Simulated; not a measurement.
System: zincblende CuI, space group F-43m (No. 216), 2 atoms in the primitive cell, relaxed with r2SCAN; unstrained, cubic a = 6.024 Å. The cell is strained along x with the other two lengths held; symmetry fixes the atoms. Points keep the names of the unstrained cell; those that the strain makes unlike carry their directions on the cubic axes x, y, z. Level of theory: PBE, built-in PAW set, no spin polarisation, no spin-orbit coupling, 8×8×8 k mesh, 420 eV cutoff, Fermi-Dirac smearing of 0.02 eV.

At 0 % the lowest conduction levels at the points plotted lie 1.17 eV (Γ), 2.16 eV (L), 2.67 eV (X [010]/[001]) and 2.67 eV (X [100]) above the valence top at Γ.

> How does each level move from −3.39 % to +4 %?

Γ falls by 0.18 eV, L goes from 2.14 through a maximum of 2.16 eV near 0 % to 2.09 eV, X [010]/[001] rises by 0.06 eV and X [100] rises by 0.38 eV. Unstrained, the X points are equivalent. At +4 % the lowest conduction level is 2.68 eV at X [010]/[001] and 2.84 eV at X [100] above the valence top, a splitting of 0.16 eV, or 39 meV for each 1 % of strain on average. The lowest is the one at Γ, over the whole range, so among these points the gap stays direct.

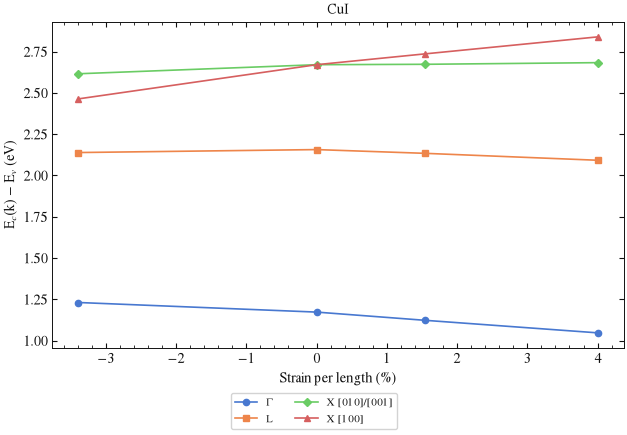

Lowest conduction level at each named k point, counted from the valence-band top at Γ.

```
 strain  Γ (eV)  L (eV)  X [010]/[001] (eV)  X [100] (eV)
−3.39 %    1.23    2.14                2.62          2.46
    0 %    1.17    2.16                2.67          2.67
+1.54 %    1.12    2.13                2.67          2.74
   +4 %    1.05    2.09                2.68          2.84
```

The strain splits the threefold valence top at Γ, and levels count from its highest part. Spin-orbit coupling is left out, which matters for I. LDA, GGA and most meta-GGA functionals understate gaps.

Run times: 4 timed runs behind this (PBE single point; inputs of 2 atoms) took 1.3 to 8.9 s of wall time each, on 2 to 4 threads of AMD EPYC 7R43 (Zen 3), where recorded. Launch command of the longest: `dft run input.yaml --threads 2 --pin off --max-ram 2211MiB --backend cpu --events-out ev --progress --plain --runs-dir out`. Some hosts were shared with other jobs. The program was a development build.
